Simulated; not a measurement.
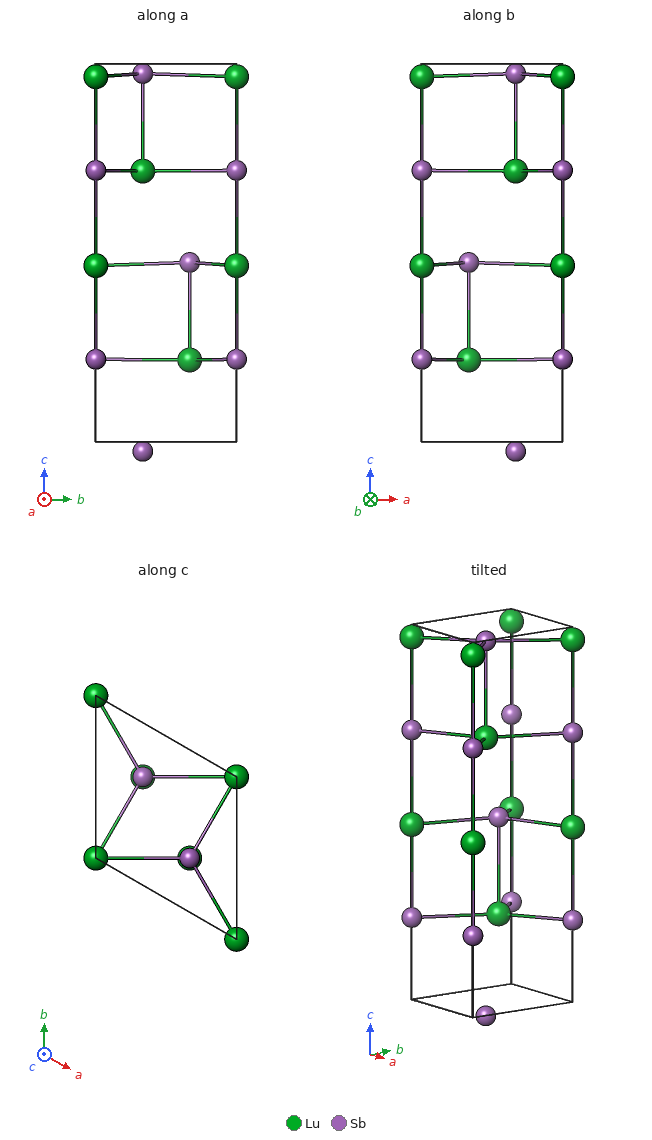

A ball-and-stick rendering, viewed along the a axis, along the b axis, along the c axis and slightly off an axis. The conventional unit cell is outlined; an atom on or near a face, edge or corner is repeated at each equivalent position.

Lattice parameters: a = 5.096 Å, b = 5.096 Å, c = 11.849 Å, α = 90.00°, β = 90.00°, γ = 120.00°. Put a along x and b in the xy plane.

Q: Transcribe the picture into a POSCAR file, with free fractional coordinates to two decimals.

A:
```
Lu Sb
1.0
     5.096    0.000    0.000
    -2.548    4.413    0.000
     0.000    0.000   11.849
Lu Sb
4 4
Direct
  0.00 0.00 0.97
  0.3333 0.6667 0.22
  0.00 0.00 0.47
  0.6667 0.3333 0.72
  0.00 0.00 0.22
  0.3333 0.6667 0.47
  0.00 0.00 0.72
  0.6667 0.3333 0.97
```

Origin of the cell: a structure type filled with these elements by a generator (whether the compound takes this form wasn't checked). Earlier steps of the study may have refined or changed the cell and positions. It went into a calculation with the program.

Cost: the r2SCAN+rVV10 single point behind this (8 atoms in its input) took 17 s of wall time on 4 threads of AMD EPYC 9R45 (Zen 5), with a peak memory of 1.9 GiB. The host was shared, so the time is rough. The program was a development build.
